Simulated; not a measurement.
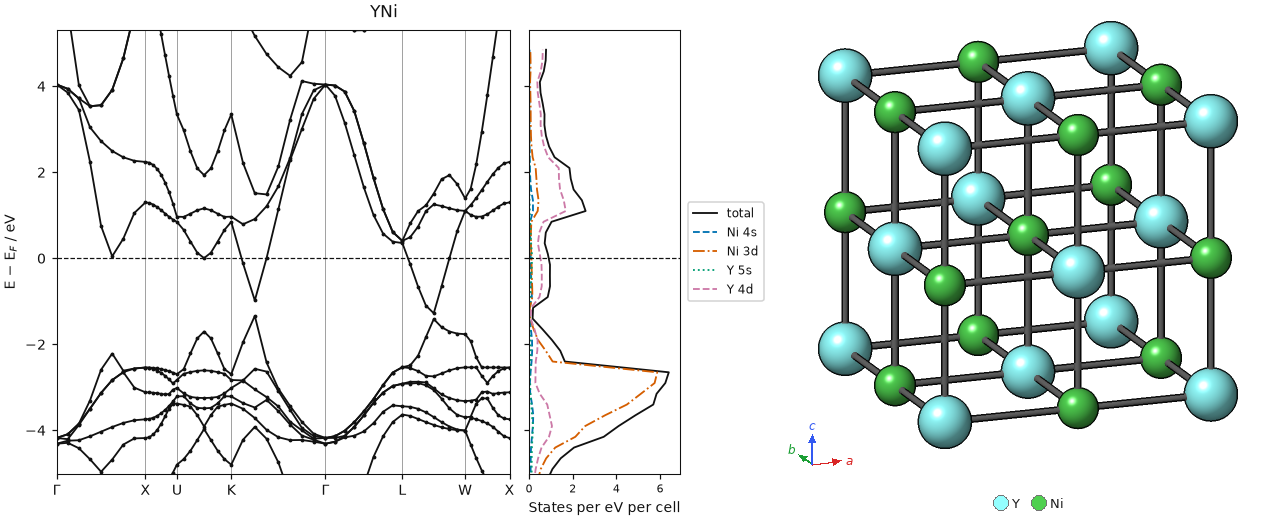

What does this figure show?

Band structure and density of states of YNi, space group Fm-3m (No. 225), 2 atoms in the cell, beside the structure. Level of theory: DFT with r2SCAN, PAW plane waves, no spin polarisation, 12×12×12 k mesh, 500 eV cutoff, Fermi-Dirac smearing of 0.1 eV. Energies are counted from the Fermi level. The path runs straight from each named point to the next. The partial curves are projected on Löwdin-orthogonalised atomic shells.

A metal: 1 band crosses the Fermi level along this path. At K the nearest levels lie 2.69 eV below and 0.85 eV above the Fermi level. The density of states at the Fermi level is about 0.91 per eV and cell (mean within 0.25 eV), or 0.45 per atom. By projected weight, the states within 0.3 eV of the Fermi level are Y 4d (60 %), Y 5s (15 %) and Ni 3d (10 %).

The run has no spin polarisation, so a magnetic state may lie lower. The structure was built from a prototype or by substitution, so it need not be a known phase. The cell is at 68 GPa in this functional.

Time and hardware: the run behind this (2 atoms in its input) needed 18 s (wall time) on one thread (processor not recorded). The program was a development build.
